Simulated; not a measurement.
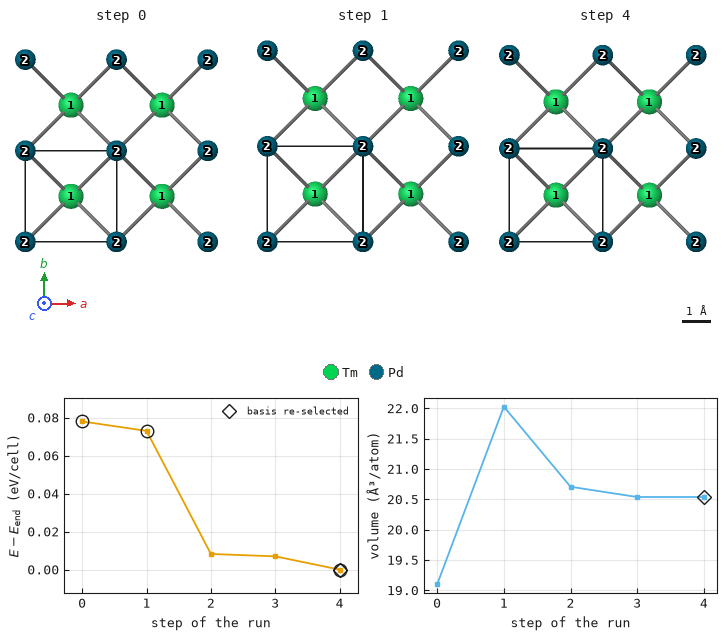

Frames of a relaxation of crystalline TmPd (a generated structure, set up in Pm-3m) (coarse preliminary run), marked on the history of the run. A ball-and-stick model of the cell of the calculation, repeated 2 × 2 × 1 with one cell outlined, seen along the c axis.

Theory: DFT PBE, scalar-relativistic, plane waves, PAW; 4f electrons in the core of a trivalent norm-conserving potential.

The input:
```yaml
crystal:
  lattice:
    - [3.36770461, 0.0, 0.0]
    - [0.0, 3.36770461, 0.0]
    - [0.0, 0.0, 3.36770461]
  atoms:
    - { symbol: Tm, position: [0.5, 0.5, 0.5] }
    - { symbol: Pd, position: [0.0, 0.0, 0.0] }
basis:
  ecutwfc: 690
kpoints:
  mp_grid: { grid: [6, 6, 6] }
hamiltonian:
  xc: pbe
  pseudopotentials:
    kind: paw
    paw: { Tm: "pseudopotentials/pbe/nc/lanthanide_3plus/Tm.nc.paw" }
scf:
  occupations: { method: gaussian, width: 0.1 }
  lower_state_search: "off"
output:
  forces: true
  stress: true
  eigenvalues: true
relax:
  adjacent_minimum: "off"
  f_tol: 0.04
  max_steps: 70
  cell: { stress_tol: 0.4 }
```

Command:
```bash
dft run input.yaml --threads 1 --pin off --max-ram 2560MiB --backend cpu --events-out ev --progress --plain --runs-dir out
```

Describe the path.

Answer. Over 3 accepted moves (4 points after the start) the energy falls by 78.0 meV per cell of the calculation. All forces vanish by symmetry, so only the cell relaxes. The pressure goes from 8.86 to 0.32 GPa. At 1 point the geometry stayed and the basis and grid were re-selected for the new cell (energy shift of 7.0 meV per cell of the calculation at most each time). The atoms keep their places relative to the cell (all moves are under 0.005 Å). Cell: a = b = c 3.368 → 3.450 Å (+2.5 %). Volume +7.5 %. Some distances before and after: Tm1–Tm1 3.368 → 3.450 Å, Tm1–Pd2 2.917 → 2.988 Å. The space group stays Pm-3m (No. 221). The run took 18 s on 1 thread of Intel(R) Xeon(R) Processor @ 2.50GHz (Skylake/Cascade Lake), with other jobs on the host, peak memory 0.34 GiB. Energy changes below include the shifts from bases selected anew. From step 0 to 1: volume +15.3 %, energy −5.0 meV per cell of the calculation. From step 1 to 4: volume −6.8 %, energy −73.0 meV per cell of the calculation.

```csv
step,"E − E(0), meV/atom","pressure, GPa","volume, Å³/atom",note
0,0.00,8.86,19.097,
1,-2.48,-6.30,22.029,
2,-34.87,-0.76,20.708,
3,-35.50,0.09,20.539,
4,-38.99,0.32,20.539,"same geometry, new basis"
```
